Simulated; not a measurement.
# Energy of LaTiO₃ along an even scaling of the cell

System: LaTiO₃ (Pm-3m, 5 atoms in the cell).
Method: DFT PBE, scalar-relativistic, plane waves, PAW, spin-polarised.

The 8 runs differ only in the geometry, by an even scaling of the cell at fixed fractional positions.

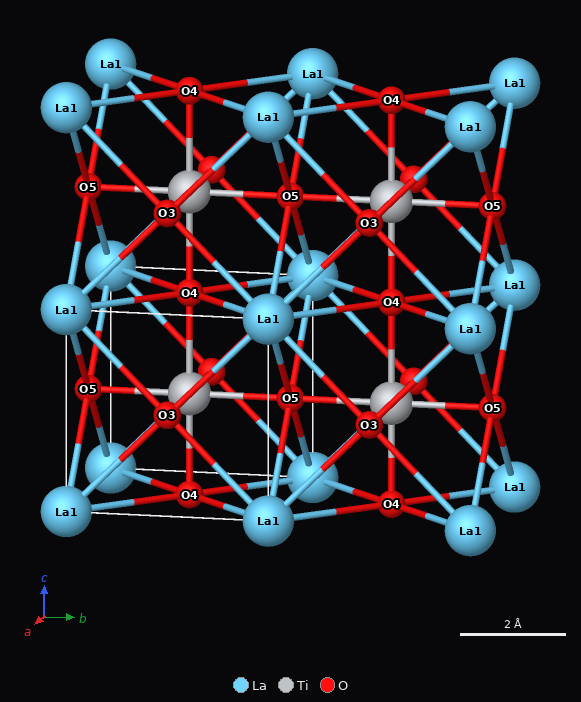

Figure 1. The structure of run 5 (ball-and-stick view of the cell of the calculation, repeated 1 × 2 × 2, seen slightly off an axis; atoms are numbered from 1 in the order of the input).

## Input of run 5
```yaml
crystal:
  lattice:
    - [3.9585753244, 0.0, 0.0]
    - [0.0, 3.9585753244, 0.0]
    - [0.0, 0.0, 3.9585753244]
  atoms:
    - { symbol: La, position: [0.0, 0.0, 0.0] }
    - { symbol: Ti, position: [0.5, 0.5, 0.5], spin: 0.05 }
    - { symbol: O, position: [0.0, 0.5, 0.5] }
    - { symbol: O, position: [0.5, 0.5, 0.0] }
    - { symbol: O, position: [0.5, 0.0, 0.5] }
basis:
  ecutwfc: 420
  ecutrho_ratio: 4
kpoints:
  mp_grid: { grid: [8, 8, 8] }
hamiltonian:
  xc: pbe
scf:
  occupations: { method: gaussian, width: 0.05 }
output:
  forces: true
  stress: true
  eigenvalues: true
  populations: true
magnetization:
  spin_polarized: true
```

Command:
```bash
dft run input.yaml --threads 4 --pin off --max-ram 8192MiB --backend cpu --events-out ev --progress --plain --runs-dir out
```

Lattice vectors (Å) and fractional positions of run 5:
```
   3.958575    0.000000    0.000000
   0.000000    3.958575    0.000000
   0.000000    0.000000    3.958575
La  0.000000  0.000000  0.000000
Ti  0.500000  0.500000  0.500000
O   0.000000  0.500000  0.500000
O   0.500000  0.500000  0.000000
O   0.500000  0.000000  0.500000
```

Run 6 differs from it as follows:
```diff
-    - [3.9585753244, 0.0, 0.0]
-    - [0.0, 3.9585753244, 0.0]
-    - [0.0, 0.0, 3.9585753244]
+    - [3.9797417896, 0.0, 0.0]
+    - [0.0, 3.9797417896, 0.0]
+    - [0.0, 0.0, 3.9797417896]
```

## Results, with one run withheld

| run | volume per atom (Å³) | free energy per atom, from the lowest run given (meV) | pressure (GPa) |
| --- | --- | --- | --- |
| 1 | 11.680 | 23.61 | 11.66 |
| 2 | 11.865 | 12.10 | 8.13 |
| 3 | 12.112 | 2.94 | 3.84 |
| 4 | 12.359 | 0.00 | 0.00 |
| 5 | 12.406 | 0.16 | −0.69 |
| 6 | 12.607 | ? | ? |
| 7 | 13.224 | 30.43 | −10.60 |
| 8 | 13.595 | 59.11 | −14.05 |

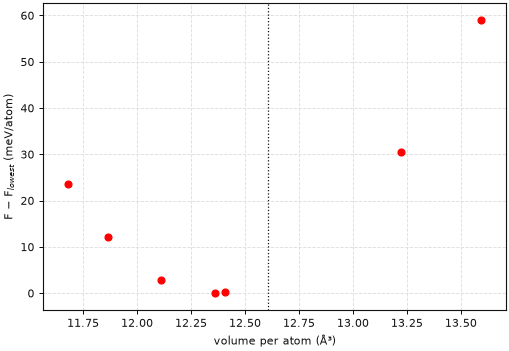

Figure 2. Free energy per atom of the runs given; the dotted line marks run 6.

Fit the runs given and predict run 6.

A cubic polynomial in V^(−2/3) (the Birch–Murnaghan form), fitted to the 7 runs given, misses them by at most 0.04 meV per atom. With x = V^(−2/3) − 0.18631 Å⁻², it reads F = 0.2772 − 686.83 x + 4.5105e+05 x² + 5.9046e+05 x³ (meV per atom). At run 6 it gives 2.74 meV per atom, and the run itself gives 2.73. The slope of the fit gives a pressure −dF/dV of −3.46 GPa there, and the run prints −3.45 GPa. The fit has its minimum at 12.359 Å³ per atom, where V d²F/dV² gives 182 GPa: the bulk modulus at this level, since symmetry fixes the shape and the positions.

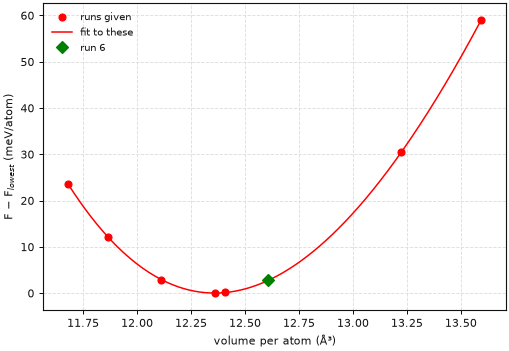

Figure 3. The fit and the withheld run.

## Output, shortened to warnings, some set-up lines, iterations and results (run 6)
```
WARN: the starting moments were not kept: the SCF closed with an absolute magnetisation of 2.8e-5 μB, where they sum to 0.05 μB in size (1 site). That is at most 0.1 of that sum. Measured as dr2_m measures the in/out step, that magnetisation stands 1.4e-10 eV from none, at or under the dr2_threshold of 1.0e-7 eV: it is no larger than a step whose dr2_m would equal this threshold. The system may …
Basis set: ecut = 420 eV, 1237 PW (Γ), exchange–correlation on 54×54×54 points (8 copies of the dense FFT grid, shifted against one another)
Symmetry: 48 space group operations
k-points: 35 of 512
Initial density: superposition of atomic densities (chi_scale 0.1, normalization cell, long waves kept (reshape's long-wave potential 0.00 eV rms))
[...]
SCF iter   1: F=—  HF=-10460.930042 eV  |F-HF|=—  |Δ(HF+E_count)|=         —  Δρ=3.69e-2 (↑3.68e-2 ↓3.69e-2)  dr2=4.05e0  dr2_m=8.68e-4  M=-0.003 μB ∫|m|=0.020 μB  β_m=0.30  …
SCF iter   2: F=—  HF=-10460.202931 eV  |F-HF|=—  |Δ(HF+E_count)|=   7.27e-1  Δρ=1.45e-2 (↑1.38e-2 ↓1.45e-2)  dr2=3.09e-1  dr2_m=5.10e-4  M=0.003 μB ∫|m|=0.008 μB  β_m=0.31  …
SCF iter   3: F=—  HF=-10460.350643 eV  |F-HF|=—  |Δ(HF+E_count)|=   1.48e-1  Δρ=1.10e-2 (↑1.06e-2 ↓1.10e-2)  dr2=2.08e-1  dr2_m=2.26e-4  M=0.005 μB ∫|m|=0.009 μB  β_m=0.54  …
SCF iter   4: F=—  HF=-10460.492347 eV  |F-HF|=—  |Δ(HF+E_count)|=   1.42e-1  Δρ=3.19e-3 (↑3.19e-3 ↓3.19e-3)  dr2=2.36e-2  dr2_m=9.45e-6  M=0.006 μB ∫|m|=0.008 μB  β_m=0.75  …
SCF iter   5: F=—  HF=-10460.494076 eV  |F-HF|=—  |Δ(HF+E_count)|=   1.73e-3  Δρ=1.27e-3 (↑1.27e-3 ↓1.25e-3)  dr2=3.99e-3  dr2_m=8.07e-7  M=0.005 μB ∫|m|=0.005 μB  β_m=0.79  …
[... 5 lines ...]
SCF iter  11: F=—  HF=-10460.497046 eV  |F-HF|=—  |Δ(HF+E_count)|=   2.46e-8  Δρ=4.85e-6 (↑3.16e-6 ↓4.85e-6)  dr2=8.21e-9  dr2_m=8.50e-9  M=0.001 μB ∫|m|=0.001 μB  β_m=0.99  …
SCF iter  12: F=—  HF=-10460.497046 eV  |F-HF|=—  |Δ(HF+E_count)|=   1.04e-8  Δρ=2.80e-6 (↑2.80e-6 ↓1.56e-6)  dr2=5.47e-9  dr2_m=2.18e-9  M=0.000 μB ∫|m|=0.000 μB  β_m=1.00  …
SCF iter  13: F=—  HF=-10460.497046 eV  |F-HF|=—  |Δ(HF+E_count)|=   2.54e-9  Δρ=8.54e-7 (↑5.99e-7 ↓8.54e-7)  dr2=2.59e-10  dr2_m=2.59e-10  M=0.000 μB ∫|m|=0.000 μB  β_m=1.00 …
SCF iter  14: F=-10460.497046 eV  HF=-10460.497046 eV  |F-HF|=2.36e-11  |Δ(HF+E_count)|=  3.04e-10  Δρ=1.93e-7 (↑1.03e-7 ↓1.93e-7)  dr2=3.77e-11  dr2_m=5.95e-12  M=0.000 μB …
SCF 1 converged in 14 iterations: F = -10460.497046 eV  dr2 = 3.77e-11
WARN: the starting moments were not kept: the SCF closed with an absolute magnetisation of 2.8e-5 μB, where they sum to 0.05 μB in size (1 site). That is at most 0.1 of that sum. Measured as dr2_m measures the in/out step, that magnetisation stands 1.4e-10 eV from none, at or under the …
SCF converged after 14 iterations
Magnetization: 0.0000 μB (20.5000 up, 20.5000 down)
Absolute magnetization: 0.0000 μB (∫|ρ↑−ρ↓|, with the PAW one-centre terms)
Spin contamination: 0.0000 ħ² per cell (⟨S²⟩ above its minimum at these occupations)
Per-site moments (μB) at R_I (Å): [(5.2336212073265106e-6, 1.160817242804029), (1.0031800785351828e-5, 0.820821744105), (-6.439431682435095e-7, 0.820821744105), (-6.439431683686695e-7, 0.820821744105), (-6.43943168275339e-7, 0.820821744105)]
Free energy (F): -10460.497046 eV
Harris-Foulkes:  -10460.497046 eV  (|F-HF|=2.36e-11)
Internal energy: -10460.492849 eV  (E = F + TS)
E sigma→0 (E₀):  -10460.494948 eV
Entropy (-TS):   -0.004197 eV (-0.839 meV/atom)
Fermi energy:    14.744976 eV
--- Per-component energies (eV) ---
  E_band       = -118.731970
  E_kinetic    = 989.530241
  E_local      = -2103.037473  (includes V_loc(G=0)·N_el)
  E_nonlocal   = 247.694386
  E_hartree    = 821.591639
  E_xc         = -459.778183
[...]
```

The program warns: some starting moments were not kept.

Cost: 8 timed runs behind this (PBE single point; inputs of 5 atoms) took 3.7 to 4.3 s of wall time each (median 3.9 s), on 4 threads of AMD EPYC 7R43 (Zen 3). The hosts were shared, and the program was a development build.
